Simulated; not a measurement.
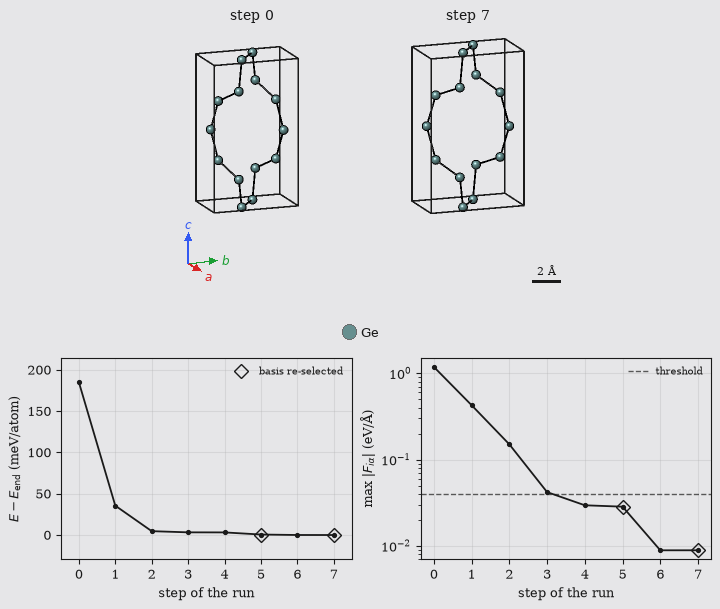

First and last geometry of a relaxation of crystalline Ge (a generated structure, set up in Pnnm) (coarse preliminary run), with the history of the run. A ball-and-stick model of the cell of the calculation, seen slightly off an axis.

These are results of an electronic-structure code, DFT PBE, scalar-relativistic, plane waves, PAW, not measurements.

Input file:
```yaml
crystal:
  lattice:
    - [3.89411741, 0.0, 0.0]
    - [0.0, 6.472126, 0.0]
    - [0.0, 0.0, 10.9909788]
  atoms:
    - { symbol: Ge, position: [0.88427542, 0.31799787, 0.20122933] }
    - { symbol: Ge, position: [0.38427542, 0.18200213, 0.29877067] }
    - { symbol: Ge, position: [0.61572458, 0.81799787, 0.29877067] }
    - { symbol: Ge, position: [0.11572458, 0.68200213, 0.20122933] }
    - { symbol: Ge, position: [0.11572458, 0.68200213, 0.79877067] }
    - { symbol: Ge, position: [0.61572458, 0.81799787, 0.70122933] }
    - { symbol: Ge, position: [0.38427542, 0.18200213, 0.70122933] }
    - { symbol: Ge, position: [0.88427542, 0.31799787, 0.79877067] }
    - { symbol: Ge, position: [0.74742706, 0.8809678, 0.5] }
    - { symbol: Ge, position: [0.24742706, 0.6190322, 0.0] }
    - { symbol: Ge, position: [0.75257294, 0.3809678, 0.0] }
    - { symbol: Ge, position: [0.25257294, 0.1190322, 0.5] }
basis:
  ecutwfc: 420
kpoints:
  mp_grid: { grid: [4, 4, 2] }
hamiltonian:
  xc: pbe
scf:
  occupations: { method: gaussian, width: 0.1 }
  lower_state_search: "off"
output:
  forces: true
  stress: true
  eigenvalues: true
relax:
  adjacent_minimum: "off"
  f_tol: 0.04
  max_steps: 70
  cell: { stress_tol: 0.4 }
```

Launched with:
```bash
dft run input.yaml --threads 1 --pin off --max-ram 2560MiB --backend cpu --events-out ev --progress --plain --runs-dir out
```

What do the curves and the structures tell?

It converged. The largest moves relative to the cell, 0.16 Å, are those of 8 atoms (Ge1, Ge2, Ge3, Ge4 and others). Ge6 goes along [−3 1 1]. The volume changes by +21.2 %, with a 3.894 → 4.064 Å (+4.4 %), b 6.472 → 7.168 Å (+10.8 %), c 10.991 → 11.525 Å (+4.9 %). Among the contacts that change: Ge1–Ge11 2.307 → 2.539 Å, Ge1–Ge2 2.391 → 2.506 Å, Ge10–Ge11 2.499 → 2.553 Å, Ge10–Ge11 (another image) 2.467 → 2.512 Å. Bond angles that change, for instance: Ge6–Ge5–Ge8 93.0° → 101.6°, Ge6–Ge5–Ge10 108.3° → 103.6°, Ge2–Ge12–Ge7 147.0° → 143.4°. The space group stays Pnnm (No. 58). Over 5 accepted moves (7 points after the start) the energy falls by 185 meV per atom. Largest force component: 1.2 eV/Å at the start, 0.0089 eV/Å at the end. Pressure: 11.72 GPa at the start and 0.03 GPa at the end. The SCF was repeated twice at an unchanged geometry on a basis and grid sized afresh for the cell, which shifted the energy by 2.6 meV per atom at most. The run took 4.9 min on 1 thread of Arm Neoverse V1 (shared host), peak memory 0.8 GiB.

Limits of the set-up: the k-point mesh may be coarse for a cell with partly filled bands.
